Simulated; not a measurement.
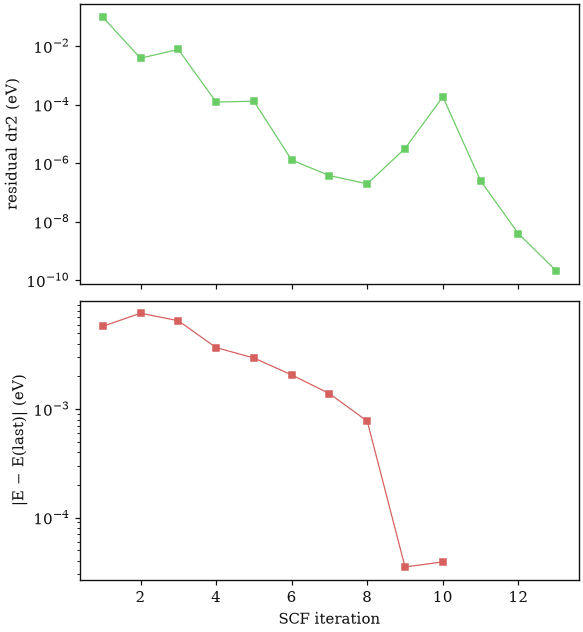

The plot shows the SCF iterations of a calculation: density residual dr2, distance of the Harris–Foulkes energy from its last value. Energy differences below 3 × 10⁻⁶ eV aren't drawn.

System: Ni (Im-3m, 1 atom in the cell).
Method: DFT, PBE, plane waves (420 eV) with PAW, fully relativistic with spin-orbit coupling; 16×16×16 k-mesh, Fermi–Dirac smearing of 0.05 eV, spin-polarised.

> Was self-consistency reached?

It converged, after 13 iterations. The residual falls unevenly and jumps up by a factor of two or more 3 times on the way down, most sharply at step 10 (by a factor of about 60). The program keeps the magnetisation out of the quasi-Newton mixer until iteration 7 and then restarts the mixer with it.

> What is the residual at the start and at the end?

It starts near 0.1 and ends near 2 × 10⁻¹⁰ eV.

Time and hardware: the run behind this needed 38 s on one thread of Intel Xeon Platinum 8259CL (Skylake/Cascade Lake). The host was shared, and the program was a development build.
